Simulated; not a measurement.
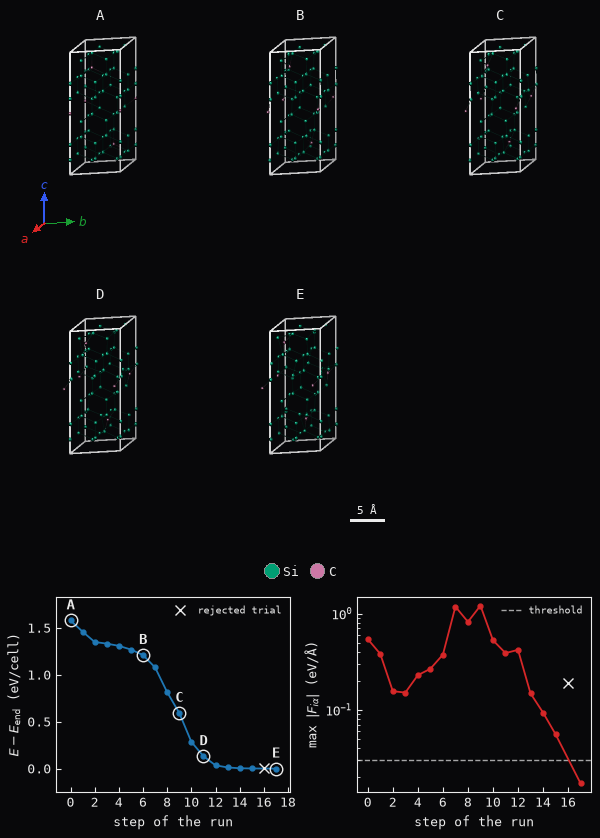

Frames of a relaxation of a defect cell of composition Si16C, marked on the history of the run. A ball-and-stick model of the larger cell on standard axes (3 times the calculation's cell) (origin shifted), seen slightly off an axis.

It is an interstitial C in diamond Si. The run was meant to prepare an end point of a later path (interstitial hop) calculation, from a guessed geometry; whether the relaxed structure still is that end point isn't judged here.

Theory: DFT PBE, scalar-relativistic, plane waves, PAW.

Input file:
```yaml
crystal:
  lattice:
    - [0.0, 5.43, 5.43]
    - [5.43, 0.0, 5.43]
    - [5.43, 5.43, 0.0]
  atoms:
    - { symbol: Si, position: [0.0, 0.0, 0.0] }
    - { symbol: Si, position: [0.125, 0.125, 0.125] }
    - { symbol: Si, position: [0.0, 0.0, 0.5] }
    - { symbol: Si, position: [0.125, 0.125, 0.625] }
    - { symbol: Si, position: [0.0, 0.5, 0.0] }
    - { symbol: Si, position: [0.125, 0.625, 0.125] }
    - { symbol: Si, position: [0.0, 0.5, 0.5] }
    - { symbol: Si, position: [0.125, 0.625, 0.625] }
    - { symbol: Si, position: [0.5, 0.0, 0.0] }
    - { symbol: Si, position: [0.625, 0.125, 0.125] }
    - { symbol: Si, position: [0.5, 0.0, 0.5] }
    - { symbol: Si, position: [0.625, 0.125, 0.625] }
    - { symbol: Si, position: [0.5, 0.5, 0.0] }
    - { symbol: Si, position: [0.625, 0.625, 0.125] }
    - { symbol: Si, position: [0.5, 0.5, 0.5] }
    - { symbol: Si, position: [0.625, 0.625, 0.625] }
    - { symbol: C, position: [0.24685294, 0.24749874, 1.26526103], spin: 1.0 }
magnetization:
  spin_polarized: true
basis:
  ecutwfc: 420.0
kpoints:
  mp_grid: { grid: [2, 2, 2] }
hamiltonian:
  xc: pbe
scf:
  occupations: { method: gaussian, width: 0.02 }
  lower_state_search: "off"
relax:
  f_tol: 0.03
  max_steps: 60
  adjacent_minimum: "off"
```

Launched with:
```bash
dft run input.yaml --threads 2 --pin off --max-ram 5120MiB --backend cpu --events-out ev --progress --plain --runs-dir out
```

What happens along the run?

After 16 accepted moves (17 points after the start) the energy has fallen by 1.580 eV per cell of the calculation. Largest force component: 0.54 eV/Å at the start, 0.017 eV/Å at the end. The line search rejected the trial step at point 16 of the run, counted from 0. C17 moves most: 1.52 Å along [1 −3 1]. By element the largest moves are C 1.52 Å, Si 0.63 Å. The cell stays as it was. Near-neighbour distances that change, for instance: Si2–C17 2.413 → 3.921 Å, Si10–C17 2.373 → 3.515 Å, Si7–C17 2.647 → 1.770 Å, Si6–C17 2.369 → 1.834 Å. New near contacts form, among them: Si7–C17 (2.65 → 1.77 Å). Bond angles that change, for instance: Si1–Si4–C17 179.2° → 131.9°, Si3–Si4–C17 71.3° → 110.7°, Si8–Si7–Si16 109.5° → 136.6°. The program noted that the starting moments weren't kept. The run may lie on a higher electronic state than the lowest, so the end point isn't shown to be the ground-state structure. From step 0 to 6: C17 moves most (0.40 Å), energy −0.369 eV per cell of the calculation. From step 6 to 9: C17 moves most (0.51 Å), energy −0.617 eV per cell of the calculation. From step 9 to 11: C17 moves most (0.39 Å), energy −0.461 eV per cell of the calculation. From step 11 to 17: C17 moves most (0.30 Å), energy −0.132 eV per cell of the calculation.

| step | E − E(0), meV/atom | largest force component, eV/Å | note |
| --- | --- | --- | --- |
| 0 | 0.00 | 0.5428 |  |
| 1 | -7.05 | 0.3809 |  |
| 2 | -13.51 | 0.1565 |  |
| 3 | -14.53 | 0.1513 |  |
| 4 | -15.94 | 0.2296 |  |
| 5 | -18.26 | 0.2673 |  |
| 6 | -21.71 | 0.3748 |  |
| 7 | -29.49 | 1.1794 |  |
| 8 | -45.03 | 0.8210 |  |
| 9 | -58.02 | 1.2086 |  |
| 10 | -76.13 | 0.5288 |  |
| 11 | -85.15 | 0.3888 |  |
| 12 | -90.87 | 0.4203 |  |
| 13 | -92.20 | 0.1484 |  |
| 14 | -92.71 | 0.0938 |  |
| 15 | -92.84 | 0.0559 |  |
| 16 | -92.82 | 0.1894 | rejected |
| 17 | -92.94 | 0.0173 |  |

Limits of the set-up: the k-point mesh may be coarse for a cell with partly filled bands; the periodic images lie only 7.7 Å apart, so the values are limited by the cell's size.

The PBE relaxation behind this (17 atoms in its input) took 1.9 min on 2 threads of Intel Xeon Platinum 8488C (Sapphire Rapids), with a peak memory of 0.81 GiB. The host was shared, so the time is rough. The program was a development build.
